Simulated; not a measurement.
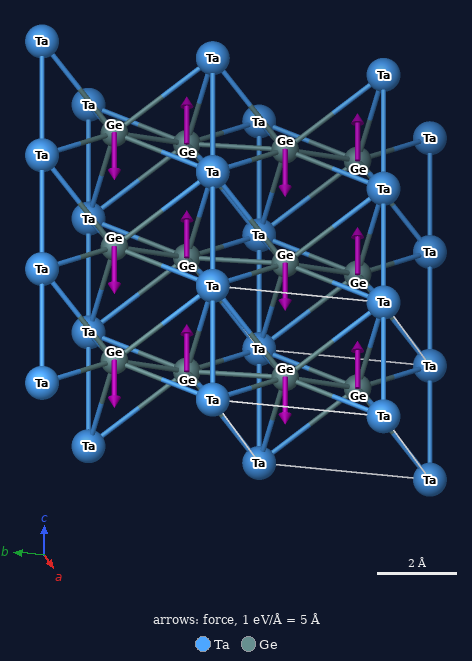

Starting geometry of solid TaGe2 (a generated structure, set up in P-3m1) (coarse preliminary run) with the computed forces as purple arrows. A ball-and-stick model of the cell of the calculation, repeated 1 × 2 × 3 with one cell outlined, seen from a free direction.

Computed with DFT PBE, scalar-relativistic, plane waves, PAW. (plane-wave cutoff 420 eV; k-point mesh 6 × 6 × 6; occupations gaussian; smearing width 0.1 eV; no spin polarisation; cell and atoms relaxed; force threshold 0.04 eV/Å; at most 70 steps)

What follows when this structure is relaxed?

It isn't relaxed: the largest force vector, on Ge atoms, is 0.26 eV/Å. The atoms end up moving mostly along the starting forces (cosine between the two patterns 1.00). Over 5 accepted moves (6 points after the start) the energy falls by 190 meV per atom. The largest force component goes from 0.26 to 0.029 eV/Å. The pressure goes from −4.60 to −0.03 GPa. At 1 point the geometry stayed and the basis and grid were re-selected for the new cell (energy shift of 0.1 meV per atom at most each time). The largest moves relative to the cell, 0.10 Å, are those of Ge atoms. Ta stays in place. The drawn cell changes as follows: a = b 4.487 → 4.701 Å (+4.8 %), c 3.116 → 2.719 Å (−12.7 %); the volume changes by −4.2 %. Near-neighbour distances that change, for instance: Ta–Ta 3.116 → 2.719 Å, Ge–Ge 3.116 → 2.719 Å, Ge–Ge 2.627 → 2.776 Å, Ge–Ta 3.141 → 3.177 Å. The space group stays P-3m1 (No. 164). The run took 6.4 s on 1 thread of AMD EPYC 9R45 96-Core Processor (Zen 5), with other jobs on the host, peak memory 0.4 GiB.
